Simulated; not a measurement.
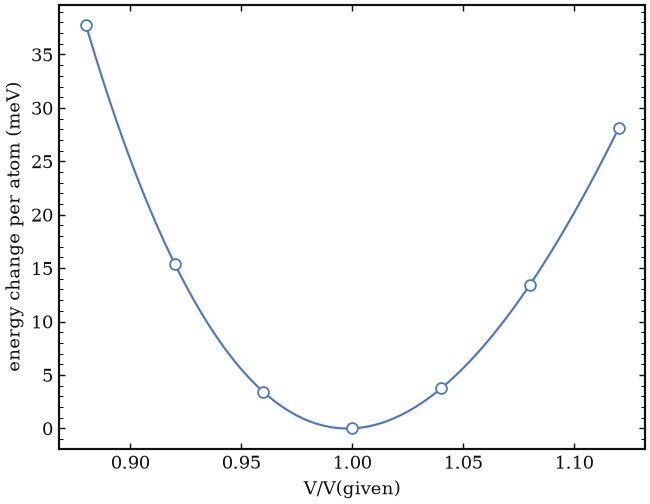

The picture above shows the energy change per atom against V/V(given).

Calculation: plane-wave DFT, scalar-relativistic PAW made under PBE with cores redone for the functional, no dispersion; the given relaxed cell is scaled uniformly, energy at zero smearing counts from the unscaled cell, pressure at the given Fermi-Dirac smearing is positive in compression. Level: LDA, no spin polarisation.

Q: For which of these solids was it computed?
A. Yb, Fm-3m (No. 225), 29.7 Å³/atom
B. In, Fm-3m (No. 225), 24.6 Å³/atom
C. Bi, R-3m (No. 166), 33.5 Å³/atom

A: A, Yb: energy change per atom from 0.00 meV to 37.77 meV, V0 29.6 Å³/atom, B0 24.2 GPa. The others give: Bi, energy change per atom from 0 meV to 104 meV, V0 33.52 Å³/atom, B0 54.3 GPa; In, energy change per atom from 0.00 meV to 74.92 meV, V0 24.62 Å³/atom, B0 50.5 GPa.

For Bi, limits of the calculation: bonds stretch with the cell, so the curve is stiffer than the relaxed crystal.

Cost: 21 timed runs behind this took 0.87 to 9.8 s of wall time each (median 1.2 s), on 2 to 4 threads (processor not recorded). The program was a development build.
